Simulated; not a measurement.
## Single-point calculation of Ni (part 2 of 2)

Continued. System: Ni (2 atoms in the cell). Method: DFT HSE06, scalar-relativistic, plane waves, PAW, spin-polarised; cutoff 600 eV, 10×10×6 k-mesh, Gaussian smearing of 0.05 eV, collinear spins. The structure was made by a generator; it need not be a known phase.

Geometry of the input (Å; fractional positions):
```
2.4863  0.0000  0.0000
-1.2432  2.1532  0.0000
0.0000  0.0000  4.0807
Ni 0.3333  0.6667  0.7500
Ni 0.6667  0.3333  0.2500
```

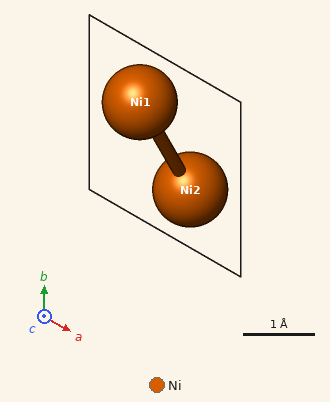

Figure 1. The input geometry (ball-and-stick view of the cell of the calculation, along the c axis; atoms are numbered from 1 in the order of the input).

### The program's output, continued
```
Exchange kernel: α = 0.2500, screened, ω = 0.2079 Å⁻¹, Wigner–Seitz truncation, v(0) = 1046.8045 eV·Å³, q-mesh 10×10×6, nearest image of the exchange supercell L = 24.48 Å, pair-density grid 15×15×24, without the augmentation charges, whose exchange is taken in its separable form by FFT convolution over the k-point mesh (sized by the pseudopotential files, 18×18×36 at the most), smooth part of the exact exchange by density-matrix convolution
Frozen-core exchange: fock
preconditioner: auto → none  [metal: Δε(μ)=0.026 eV  Ē_g=12.289 eV  σ=0.050 eV  W_gap=0.27  n_scr=8 (ndim 8)  ℏωp=35.5 eV  f_vac=0.000  D(μ)=1.46/eV (n_scr^D=22)]
SCF 10 converged in 8 iterations: F = -11675.305038 eV  dr2 = 2.40e-9
  Residual-converged pass: ⟨swp⟩=3.4  Hψ=6190  notcnv=0  max |occ|·‖R‖ = 2.4e-6 eV (tolerance 2.4e-6 eV)  dr2=2.46e-9  dr2_m=1.34e-10  dr2_onsite=5.69e-10  max |Δocc| = 1.9e-10
hybrid outer 9: dexx = +1.076e-2 eV, tail = inf eV, first dr2_mag = 5.73e-3 eV (risen), Δε = 2.20e-1 eV (about 4.37e1 eV left of the loop's levels), ΔF = 2.78e-17 eV/Å (tail inf)
Exchange kernel: α = 0.2500, screened, ω = 0.2079 Å⁻¹, Wigner–Seitz truncation, v(0) = 1046.8045 eV·Å³, q-mesh 10×10×6, nearest image of the exchange supercell L = 24.48 Å, pair-density grid 15×15×24, without the augmentation charges, whose exchange is taken in its separable form by FFT convolution over the k-point mesh (sized by the pseudopotential files, 18×18×36 at the most), smooth part of the exact exchange by density-matrix convolution
Frozen-core exchange: fock
preconditioner: auto → none  [metal: Δε(μ)=0.029 eV  Ē_g=12.293 eV  σ=0.050 eV  W_gap=0.32  n_scr=8 (ndim 8)  ℏωp=35.5 eV  f_vac=0.000  D(μ)=0.92/eV (n_scr^D=2)]
SCF 11 converged in 8 iterations: F = -11675.323476 eV  dr2 = 1.39e-10
  Residual-converged pass: ⟨swp⟩=3.7  Hψ=6153  notcnv=0  max |occ|·‖R‖ = 2.4e-6 eV (tolerance 2.4e-6 eV)  dr2=1.38e-10  dr2_m=4.51e-10  dr2_onsite=1.02e-9  max |Δocc| = 7.7e-11
hybrid outer 10: dexx = +6.514e-3 eV, tail = inf eV, Δε = 2.09e-1 eV (about 8.98e-1 eV left of the loop's levels), ΔF = 2.78e-17 eV/Å (tail inf)
Exchange kernel: α = 0.2500, screened, ω = 0.2079 Å⁻¹, Wigner–Seitz truncation, v(0) = 1046.8045 eV·Å³, q-mesh 10×10×6, nearest image of the exchange supercell L = 24.48 Å, pair-density grid 15×15×24, without the augmentation charges, whose exchange is taken in its separable form by FFT convolution over the k-point mesh (sized by the pseudopotential files, 18×18×36 at the most), smooth part of the exact exchange by density-matrix convolution
Frozen-core exchange: fock
preconditioner: auto → none  [metal: Δε(μ)=0.034 eV  Ē_g=12.308 eV  σ=0.050 eV  W_gap=0.37  n_scr=8 (ndim 8)  ℏωp=35.5 eV  f_vac=0.000  D(μ)=1.21/eV (n_scr^D=10)]
SCF 12 converged in 7 iterations: F = -11675.335361 eV  dr2 = 4.44e-10
  Residual-converged pass: ⟨swp⟩=3.8  Hψ=6799  notcnv=0  max |occ|·‖R‖ = 2.4e-6 eV (tolerance 2.4e-6 eV)  dr2=2.30e-10  dr2_m=3.04e-10  dr2_onsite=2.68e-10  max |Δocc| = 1.9e-10
hybrid outer 11: dexx = +5.368e-3 eV, tail = 4.80e-2 eV, Δε = 1.32e-1 eV (about 5.67e-1 eV left of the loop's levels), ΔF = 2.78e-17 eV/Å (tail 1.10e-15)
Exchange kernel: α = 0.2500, screened, ω = 0.2079 Å⁻¹, Wigner–Seitz truncation, v(0) = 1046.8045 eV·Å³, q-mesh 10×10×6, nearest image of the exchange supercell L = 24.48 Å, pair-density grid 15×15×24, without the augmentation charges, whose exchange is taken in its separable form by FFT convolution over the k-point mesh (sized by the pseudopotential files, 18×18×36 at the most), smooth part of the exact exchange by density-matrix convolution
Frozen-core exchange: fock
preconditioner: auto → none  [metal: Δε(μ)=0.022 eV  Ē_g=12.315 eV  σ=0.050 eV  W_gap=0.24  n_scr=8 (ndim 8)  ℏωp=35.5 eV  f_vac=0.000  D(μ)=1.38/eV (n_scr^D=22)]
SCF 13 converged in 7 iterations: F = -11675.346694 eV  dr2 = 1.15e-9
  Residual-converged pass: ⟨swp⟩=3.8  Hψ=6429  notcnv=0  max |occ|·‖R‖ = 2.4e-6 eV (tolerance 2.4e-6 eV)  dr2=1.19e-9  dr2_m=1.21e-10  dr2_onsite=5.82e-10  max |Δocc| = 1.1e-10
hybrid outer 12: dexx = +7.370e-3 eV, tail = inf eV, first dr2_mag = 4.16e-3 eV (risen), Δε = 1.78e-1 eV (about 9.07e-1 eV left of the loop's levels), ΔF = 5.55e-17 eV/Å (tail inf)
Exchange kernel: α = 0.2500, screened, ω = 0.2079 Å⁻¹, Wigner–Seitz truncation, v(0) = 1046.8045 eV·Å³, q-mesh 10×10×6, nearest image of the exchange supercell L = 24.48 Å, pair-density grid 15×15×24, without the augmentation charges, whose exchange is taken in its separable form by FFT convolution over the k-point mesh (sized by the pseudopotential files, 18×18×36 at the most), smooth part of the exact exchange by density-matrix convolution
Frozen-core exchange: fock
preconditioner: auto → none  [metal: Δε(μ)=0.014 eV  Ē_g=12.327 eV  σ=0.050 eV  W_gap=0.16  n_scr=8 (ndim 8)  ℏωp=35.5 eV  f_vac=0.000  D(μ)=1.20/eV (n_scr^D=10)]
SCF 14 converged in 7 iterations: F = -11675.362755 eV  dr2 = 5.08e-9
  Residual-converged pass: ⟨swp⟩=3.8  Hψ=7026  notcnv=0  max |occ|·‖R‖ = 2.4e-6 eV (tolerance 2.4e-6 eV)  dr2=4.53e-9  dr2_m=8.94e-10  dr2_onsite=1.09e-9  max |Δocc| = 1.4e-10
hybrid outer 13: dexx = +9.142e-3 eV, tail = inf eV, first dr2_mag = 4.96e-3 eV (risen), Δε = 2.25e-1 eV (about 4.46e1 eV left of the loop's levels), ΔF = 5.55e-17 eV/Å (tail inf)
Exchange kernel: α = 0.2500, screened, ω = 0.2079 Å⁻¹, Wigner–Seitz truncation, v(0) = 1046.8045 eV·Å³, q-mesh 10×10×6, nearest image of the exchange supercell L = 24.48 Å, pair-density grid 15×15×24, without the augmentation charges, whose exchange is taken in its separable form by FFT convolution over the k-point mesh (sized by the pseudopotential files, 18×18×36 at the most), smooth part of the exact exchange by density-matrix convolution
Frozen-core exchange: fock
preconditioner: auto → none  [metal: Δε(μ)=0.034 eV  Ē_g=12.350 eV  σ=0.050 eV  W_gap=0.37  n_scr=8 (ndim 8)  ℏωp=35.5 eV  f_vac=0.000  D(μ)=0.95/eV (n_scr^D=2)]
SCF 15 converged in 7 iterations: F = -11675.379467 eV  dr2 = 4.84e-10
  Residual-converged pass: ⟨swp⟩=3.2  Hψ=5656  notcnv=0  max |occ|·‖R‖ = 2.4e-6 eV (tolerance 2.4e-6 eV)  dr2=4.64e-10  dr2_m=8.29e-10  dr2_onsite=1.33e-9  max |Δocc| = 1.4e-11
hybrid outer 14: dexx = +5.774e-3 eV, tail = inf eV, Δε = 2.44e-1 eV (about 3.39e0 eV left of the loop's levels), ΔF = 2.78e-17 eV/Å (tail inf)
Exchange kernel: α = 0.2500, screened, ω = 0.2079 Å⁻¹, Wigner–Seitz truncation, v(0) = 1046.8045 eV·Å³, q-mesh 10×10×6, nearest image of the exchange supercell L = 24.48 Å, pair-density grid 15×15×24, without the augmentation charges, whose exchange is taken in its separable form by FFT convolution over the k-point mesh (sized by the pseudopotential files, 18×18×36 at the most), smooth part of the exact exchange by density-matrix convolution
Frozen-core exchange: fock
preconditioner: auto → none  [insulator: Δε(μ)=0.057 eV  Ē_g=12.365 eV  σ=0.050 eV  W_gap=0.58  n_scr=8 (ndim 8)  ℏωp=35.5 eV  f_vac=0.000  D(μ)=0.67/eV (n_scr^D=2)]
SCF 16 converged in 7 iterations: F = -11675.390340 eV  dr2 = 3.68e-9
  Residual-converged pass: ⟨swp⟩=2.1  Hψ=3608  notcnv=0  max |occ|·‖R‖ = 2.4e-6 eV (tolerance 2.4e-6 eV)  dr2=3.68e-9  dr2_m=2.53e-9  dr2_onsite=3.19e-9  max |Δocc| = 3.1e-13
hybrid outer 15: dexx = +3.752e-3 eV, tail = 1.71e-2 eV, Δε = 2.30e-1 eV (about 1.05e0 eV left of the loop's levels), ΔF = 2.78e-17 eV/Å (tail 5.99e-16)
Exchange kernel: α = 0.2500, screened, ω = 0.2079 Å⁻¹, Wigner–Seitz truncation, v(0) = 1046.8045 eV·Å³, q-mesh 10×10×6, nearest image of the exchange supercell L = 24.48 Å, pair-density grid 15×15×24, without the augmentation charges, whose exchange is taken in its separable form by FFT convolution over the k-point mesh (sized by the pseudopotential files, 18×18×36 at the most), smooth part of the exact exchange by density-matrix convolution
Frozen-core exchange: fock
preconditioner: auto → none  [metal: Δε(μ)=0.046 eV  Ē_g=12.377 eV  σ=0.050 eV  W_gap=0.48  n_scr=8 (ndim 8)  ℏωp=35.5 eV  f_vac=0.000  D(μ)=0.76/eV (n_scr^D=2)]
SCF 17 converged in 7 iterations: F = -11675.395843 eV  dr2 = 4.43e-9
  Residual-converged pass: ⟨swp⟩=2.8  Hψ=4941  notcnv=0  max |occ|·‖R‖ = 2.4e-6 eV (tolerance 2.4e-6 eV)  dr2=4.48e-9  dr2_m=1.88e-10  dr2_onsite=1.18e-9  max |Δocc| = 1.1e-11
hybrid outer 16: dexx = +9.975e-4 eV, tail = 5.87e-3 eV, Δε = 2.32e-1 eV (about 4.12e-1 eV left of the loop's levels), ΔF = 2.78e-17 eV/Å (tail 3.79e-16)
Exchange kernel: α = 0.2500, screened, ω = 0.2079 Å⁻¹, Wigner–Seitz truncation, v(0) = 1046.8045 eV·Å³, q-mesh 10×10×6, nearest image of the exchange supercell L = 24.48 Å, pair-density grid 15×15×24, without the augmentation charges, whose exchange is taken in its separable form by FFT convolution over the k-point mesh (sized by the pseudopotential files, 18×18×36 at the most), smooth part of the exact exchange by density-matrix convolution
Frozen-core exchange: fock
preconditioner: auto → none  [insulator: Δε(μ)=0.059 eV  Ē_g=12.370 eV  σ=0.050 eV  W_gap=0.50  n_scr=8 (ndim 8)  ℏωp=35.5 eV  f_vac=0.000  D(μ)=0.93/eV (n_scr^D=2)]
SCF 18 converged in 6 iterations: F = -11675.397580 eV  dr2 = 2.79e-9
  Residual-converged pass: ⟨swp⟩=3.4  Hψ=6297  notcnv=0  max |occ|·‖R‖ = 2.4e-6 eV (tolerance 2.4e-6 eV)  dr2=2.68e-9  dr2_m=4.48e-9  dr2_onsite=4.81e-9  max |Δocc| = 1.2e-12
hybrid outer 17: dexx = +6.317e-4 eV, tail = 2.33e-3 eV, Δε = 8.25e-2 eV (about 1.74e-1 eV left of the loop's levels), ΔF = 9.25e-17 eV/Å (tail 1.12e-15)
Exchange kernel: α = 0.2500, screened, ω = 0.2079 Å⁻¹, Wigner–Seitz truncation, v(0) = 1046.8045 eV·Å³, q-mesh 10×10×6, nearest image of the exchange supercell L = 24.48 Å, pair-density grid 15×15×24, without the augmentation charges, whose exchange is taken in its separable form by FFT convolution over the k-point mesh (sized by the pseudopotential files, 18×18×36 at the most), smooth part of the exact exchange by density-matrix convolution
Frozen-core exchange: fock
preconditioner: auto → none  [metal: Δε(μ)=0.059 eV  Ē_g=12.374 eV  σ=0.050 eV  W_gap=0.48  n_scr=8 (ndim 8)  ℏωp=35.5 eV  f_vac=0.000  D(μ)=0.88/eV (n_scr^D=2)]
SCF 19 converged in 6 iterations: F = -11675.398668 eV  dr2 = 5.66e-10
  Residual-converged pass: ⟨swp⟩=3.1  Hψ=5812  notcnv=0  max |occ|·‖R‖ = 2.4e-6 eV (tolerance 2.4e-6 eV)  dr2=5.38e-10  dr2_m=7.36e-10  dr2_onsite=1.72e-9  max |Δocc| = 9.0e-12
hybrid outer 18: dexx = +2.584e-4 eV, tail = 1.41e-3 eV, Δε = 7.61e-2 eV (about 1.42e-1 eV left of the loop's levels), ΔF = 7.40e-17 eV/Å (tail 6.68e-16)
Exchange kernel: α = 0.2500, screened, ω = 0.2079 Å⁻¹, Wigner–Seitz truncation, v(0) = 1046.8045 eV·Å³, q-mesh 10×10×6, nearest image of the exchange supercell L = 24.48 Å, pair-density grid 15×15×24, without the augmentation charges, whose exchange is taken in its separable form by FFT convolution over the k-point mesh (sized by the pseudopotential files, 18×18×36 at the most), smooth part of the exact exchange by density-matrix convolution
Frozen-core exchange: fock
preconditioner: auto → none  [insulator: Δε(μ)=0.059 eV  Ē_g=12.377 eV  σ=0.050 eV  W_gap=0.51  n_scr=8 (ndim 8)  ℏωp=35.5 eV  f_vac=0.000  D(μ)=0.93/eV (n_scr^D=2)]
SCF 20 stopped early in 3 iterations: F = -11675.399112 eV  dr2 = 1.70e-5
hybrid outer 19: dexx = +1.298e-4 eV, tail = 3.20e-4 eV, Δε = 5.86e-2 eV (about 1.03e-1 eV left of the loop's levels)
Exchange kernel: α = 0.2500, screened, ω = 0.2079 Å⁻¹, Wigner–Seitz truncation, v(0) = 1046.8045 eV·Å³, q-mesh 10×10×6, nearest image of the exchange supercell L = 24.48 Å, pair-density grid 15×15×24, without the augmentation charges, whose exchange is taken in its separable form by FFT convolution over the k-point mesh (sized by the pseudopotential files, 18×18×36 at the most), smooth part of the exact exchange by density-matrix convolution
Frozen-core exchange: fock
preconditioner: auto → none  [insulator: Δε(μ)=0.058 eV  Ē_g=12.379 eV  σ=0.050 eV  W_gap=0.53  n_scr=8 (ndim 8)  ℏωp=35.5 eV  f_vac=0.000  D(μ)=1.00/eV (n_scr^D=2)]
SCF 21 converged in 10 iterations: F = -11675.399153 eV  dr2 = 3.32e-10
  Residual-converged pass: ⟨swp⟩=1.1  Hψ=2587  notcnv=0  max |occ|·‖R‖ = 2.4e-6 eV (tolerance 2.4e-6 eV)  dr2=3.32e-10  dr2_m=6.71e-10  dr2_onsite=5.19e-10  max |Δocc| = 1.1e-12
hybrid outer 20: dexx = +2.801e-5 eV, tail = 3.41e-6 eV, Δε = 1.42e-2 eV (about 7.88e-3 eV left of the loop's levels)
Exchange kernel: α = 0.2500, screened, ω = 0.2079 Å⁻¹, Wigner–Seitz truncation, v(0) = 1046.8045 eV·Å³, q-mesh 10×10×6, nearest image of the exchange supercell L = 24.48 Å, pair-density grid 15×15×24, without the augmentation charges, whose exchange is taken in its separable form by FFT convolution over the k-point mesh (sized by the pseudopotential files, 18×18×36 at the most), smooth part of the exact exchange by density-matrix convolution
Frozen-core exchange: fock
SCF iter   1: F=—  HF=-11675.399152 eV  |F-HF|=—  |Δ(HF+E_count)|=         —  Δρ=2.42e-6 (↑2.42e-6 ↓1.41e-6)  dr2=1.45e-9  dr2_m=2.16e-10  M=1.680 μB ∫|m|=2.131 μB  β_m=0.30  ethr=9.96e-10  ⟨swp⟩=3.0  Hψ=5446  notcnv=0
preconditioner: auto → none  [insulator: Δε(μ)=0.058 eV  Ē_g=12.379 eV  σ=0.050 eV  W_gap=0.55  n_scr=8 (ndim 8)  ℏωp=35.5 eV  f_vac=0.000  D(μ)=1.03/eV (n_scr^D=8)]
SCF iter   2: F=-11675.399152 eV  HF=-11675.399152 eV  |F-HF|=3.82e-11  |Δ(HF+E_count)|=   3.59e-9  Δρ=1.41e-6 (↑7.68e-7 ↓1.41e-6)  dr2=2.06e-10  dr2_m=1.98e-10  M=1.680 μB ∫|m|=2.131 μB  ethr=3.58e-12  ⟨swp⟩=4.6  Hψ=8773  notcnv=0  defer=1
SCF 22 converged in 2 iterations: F = -11675.399152 eV  dr2 = 2.06e-10
  Residual-converged pass: ⟨swp⟩=1.9  Hψ=2994  notcnv=0  max |occ|·‖R‖ = 2.4e-6 eV (tolerance 2.4e-6 eV)  dr2=2.06e-10  dr2_m=1.98e-10  dr2_onsite=1.37e-10  max |Δocc| = 9.6e-13
```

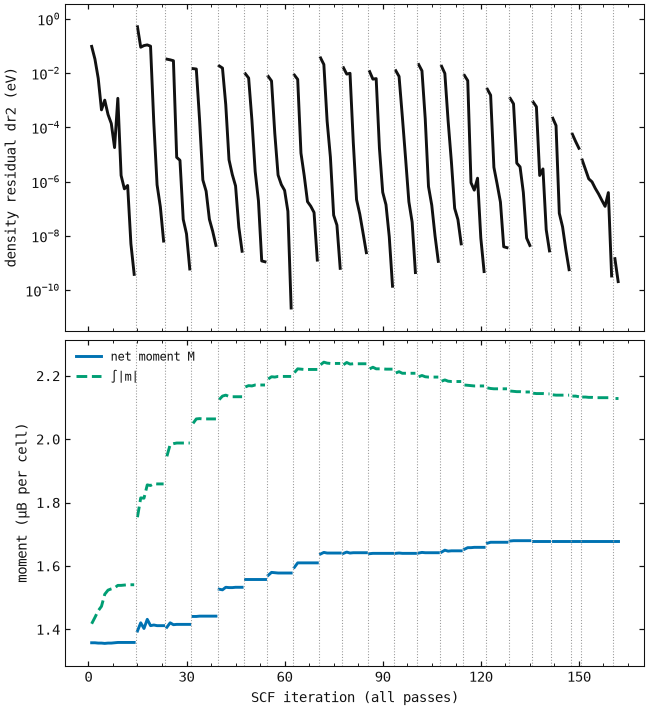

Figure 2. Convergence of the self-consistent field: density residual dr2 and magnetic moment against the SCF iteration. The run starts with a semilocal functional; after that each stretch between dotted lines is one SCF of the hybrid functional between two exact rebuilds of the exchange operator by the outer loop. Early passes are stopped at a loose threshold. The 22 passes take 2 to 14 iterations each, 162 in all. The net moment goes from 1.4 to 1.7 μB per cell.

```
hybrid outer 21: dexx = +7.129e-10 eV, tail = 1.43e-9 eV, Δε = 1.87e-4 eV (about 8.07e-5 eV left of the loop's levels), ΔF = 4.63e-17 eV/Å (tail 2.00e-17)
this state was not tested for a lower state beside it, because the functional holds exact exchange (a hybrid, or Hartree-Fock), whose exchange loop this test does not read (fock_operator); the stability check (scf.self_checks: high) cannot read this state: a pseudopotential is PAW: the check reads norm-conserving sets alone
hybrid SCF converged: 21 outer / 148 inner (+14 warm-up), last move |dexx| = 7.13e-10 eV, tail = 1.43e-9 eV
Magnetization: 1.6803 μB (18.8401 up, 17.1599 down)
Absolute magnetization: 2.1312 μB (∫|ρ↑−ρ↓|, with the PAW one-centre terms)
Spin contamination: 0.1076 ħ² per cell (⟨S²⟩ above its minimum at these occupations)
Per-site moments (μB) at R_I (Å): [(0.9176200418381241, 1.0256129320620304), (0.9176200418381243, 1.0256129320620304)]
Free energy (F): -11675.399152 eV
Frozen-core exchange: fock
Harris-Foulkes:  -11675.399152 eV  (|F-HF|=3.82e-11)
Internal energy: -11675.397864 eV  (E = F + TS)
E sigma→0 (E₀):  -11675.398508 eV
Entropy (-TS):   -0.001289 eV (-0.644 meV/atom)
Fermi energy:    18.246935 eV
--- Per-component energies (eV) ---
  E_band       = -680.477342
  E_kinetic    = 566.284102
  E_local      = -6920.651083  (includes V_loc(G=0)·N_el)
  E_nonlocal   = 1290.216894
  E_hartree    = 2902.385629
  E_xc         = -136.066596
  E_vxc        = -173.631464  (∫ρ·V_xc dr)
  E_exx        = -192.518805  (= α·E_x^exact, valence–valence)
  E_paw        = -3111.667756  (= ΣΔE_a)
  E_vpaw       = -862.428820  (= ΣTr[D̂ρ^β])
  E_aug_tail   = 0.000150  (compensation charges beyond the density's cutoff)
  E_ewald      = -6072.947860
  E_core_change = -0.432539  (= ΣΔE_core)
  E_smearing   = -0.001289  (= −TS)
  E_closure    = -0.000000  (closes the sum)
  Σ components = -11675.399152   (vs F -11675.399152, Δ=-1.82e-12)
--- Forces (eV/Å), atoms counted from 1 ---
  atom   1  Ni     0.00000000    -0.00000000     0.00000000
  atom   2  Ni    -0.00000000     0.00000000    -0.00000000
  max |Σ_I F_I| component: 1.85e-17 eV/Å
--- Stress (GPa, compression-positive) ---
       10.558696       0.000000      -0.000000
        0.000000      10.558696       0.000000
       -0.000000       0.000000       6.511754
  P = ⅓ Tr σ = 9.2097 GPa (92.097 kbar)
--- Band table (eV; the first three rows and the last of 112) ---
  k-point 0 ↑: bands = ["-92.0597", "-92.0232", "-51.7442", "-51.5109", "-50.4163", "-50.4163", "-50.3761", "-50.3761", "7.7649", "10.7368", "12.5900", "14.0806", "14.0806", "14.3432", "14.3432", "14.3601", "14.3601", "15.4465", "15.4465", "17.2399", "23.6836", "41.5046", "43.7341"]
  k-point 1 ↑: bands = ["-92.0573", "-92.0256", "-51.7284", "-51.5265", "-50.4136", "-50.4136", "-50.3787", "-50.3787", "8.0677", "10.7597", "12.5362", "13.9675", "13.9675", "14.2814", "14.2814", "14.5487", "14.5487", "15.4318", "15.4318", "15.9002", "25.4528", "41.2821", "41.9935"]
  k-point 2 ↑: bands = ["-92.0506", "-92.0324", "-51.6854", "-51.5690", "-50.4061", "-50.4061", "-50.3860", "-50.3860", "8.9288", "10.7073", "12.4360", "13.7943", "13.8985", "13.8985", "14.1091", "14.1091", "14.8702", "14.8702", "15.3501", "15.3501", "28.9776", "37.4086", "41.7613"]
  k-point 55 ↓: bands = ["-90.4510", "-90.4510", "-49.3006", "-49.3006", "-49.2059", "-49.2059", "-49.1389", "-49.1389", "13.2501", "13.2501", "13.9582", "13.9582", "14.7935", "14.7935", "15.8524", "15.8524", "20.2328", "20.2328", "23.1674", "23.1674", "26.7959", "26.7959", "28.5829"]
--- Löwdin populations: 2 sites ---
  site symbol       q [e]    m [muB]
     0     Ni     17.7916     0.9064
     1     Ni     17.7916     0.9064
  spilling = 0.011577 (of n_electrons = 36.000000)
```

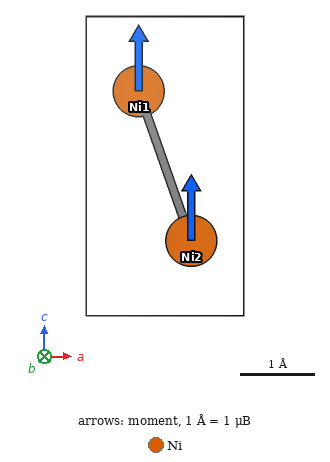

Figure 3. Magnetic moments of the sites as blue arrows (ball-and-stick view of the cell of the calculation, along the b axis; atoms are numbered from 1 in the order of the input); small moments hardly show. The run is collinear, so the axis drawn is arbitrary. Site moments: Ni1, Ni2 (0.92 μB). They are counted near the atoms and needn't add up to the moment of the cell.

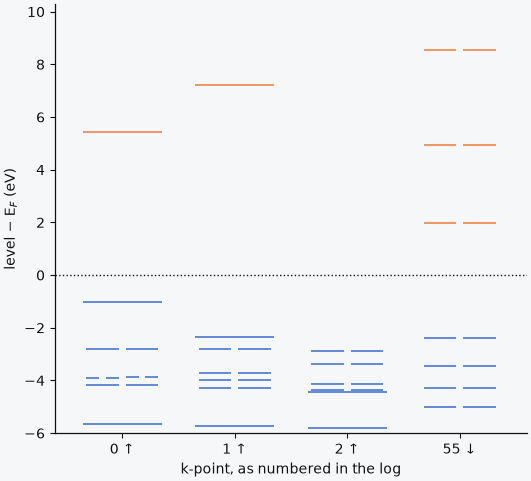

Figure 4. Kohn–Sham levels near the Fermi level (dotted) at the few k-points that the log prints; levels within 0.02 eV of each other stand side by side. The system is metallic on the full mesh.

### Summary

```csv
quantity,value
outcome,converged
space group (tolerance 0.01 Å),P6₃/mmc (194)
electrons treated,36
free energy,−11675.3992 eV
Fermi energy,18.247 eV
gap on the k-point mesh,none (metallic)
net moment of the cell,1.68 μB
integrated absolute moment,2.13 μB
pressure,9.21 GPa
largest force (length of the vector),under 0.001 eV/Å
hardware,"4 threads of an x86-64 CPU, shared host"
wall time,2.2 min (CPU time 8.1 min)
peak memory,2.8 GiB
```

### Notes

The program warns: no lower state was ruled out; the exchange loop's threshold is looser than advised for the stress; the SCF threshold is looser than advised for the printed stress. The cell is under a pressure of 9.2 GPa at this level, so it is not at its volume of zero pressure.
